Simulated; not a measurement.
Consider Fe.

Input

```
crystal:
  lattice:
    - [4.2888145642, 0.0, 0.0]
    - [-2.1444072821, 3.7142223647, 0.0]
    - [0.0, 0.0, 2.4404501227]
  atoms:
    - { symbol: Fe, position: [0.0, 0.0, 0.0], spin: 2.589 }
    - { symbol: Fe, position: [0.3333333333, 0.6666666667, 0.5], spin: 2.429 }
    - { symbol: Fe, position: [0.6666666667, 0.3333333333, 0.5], spin: 2.429 }
hamiltonian:
  xc: pbe
  pseudopotentials:
    kind: paw
    paw:
      Fe: "pseudopotentials/Fe.paw"
basis:
  ecutwfc: 420
  fft_grid_basis: typed
kpoints:
  mp_grid: { grid: [10, 10, 15], shift: [0, 0, 0] }
magnetization:
  spin_polarized: true
scf:
  occupations: { method: fermi_dirac, width: 0.05 }
  lower_state_search: "off"
output:
  stress: true
  write_density: true
  write_potential: true
  elf: true
  volumetric_format: npy
```

Launched as:

```sh
dft run input.yaml --threads 1 --pin off --max-ram 3584MiB --backend cpu --events-out ev --progress --plain --runs-dir out
```

Below, planes, directions and counts refer to the conventional cell (a = 4.29 Å, b = 4.29 Å, c = 2.44 Å, α = 90.00°, β = 90.00°, γ = 120.00°).

Space group P6/mmm; set up as Fe, omega (AlB2-type); a generated structure, not necessarily the stable one; changed on purpose from its base cell (volume × 1.08); computed pressure about −9 GPa in this cell; spin-polarised.

Theory: DFT, PBE, plane waves (420 eV) with PAW, scalar-relativistic.

What will maps of the valence pseudo-density, electron localisation function and spin density show?

Fe–Fe (2.44 Å): the density is about 0.36 e/Å³ at the midpoint; the ELF is about 0.25 at the midpoint: no localised pair shows between them.
The largest spin moments sit on Fe: +2.7 μB (×3) in one cell of 3 atoms: parallel main moments (a ferromagnetic arrangement) in this solution. The cell of the calculation (3 atoms) carries 8.0 μB of net spin moment.

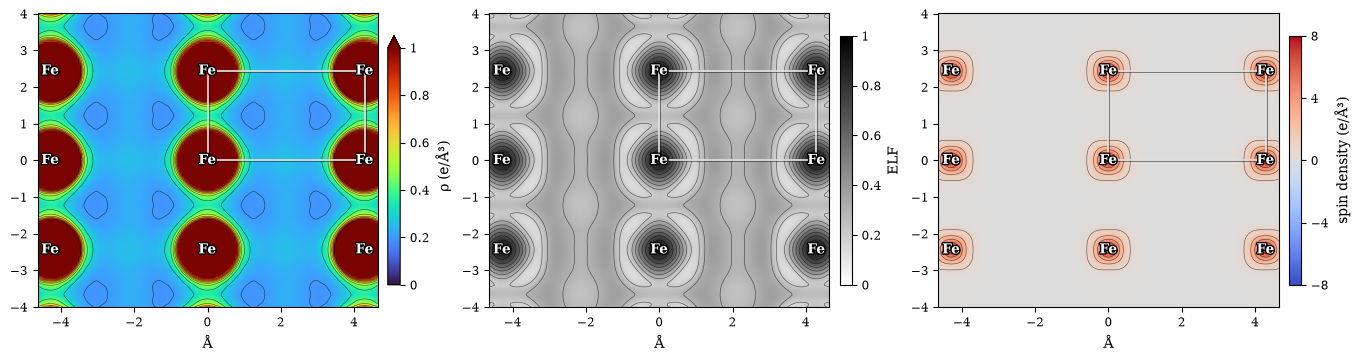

Computed valence pseudo-density, electron localisation function and spin density on the (100) plane of the conventional cell, in this order. 

Core electrons are frozen (PAW), and the valence fields are smoothed inside the atomic spheres.

Timing: the PBE equation of state behind this (3 atoms in its input) took 49 s on one thread of Intel Xeon Platinum 8259CL (Skylake/Cascade Lake). The host was shared, and the program was a development build.
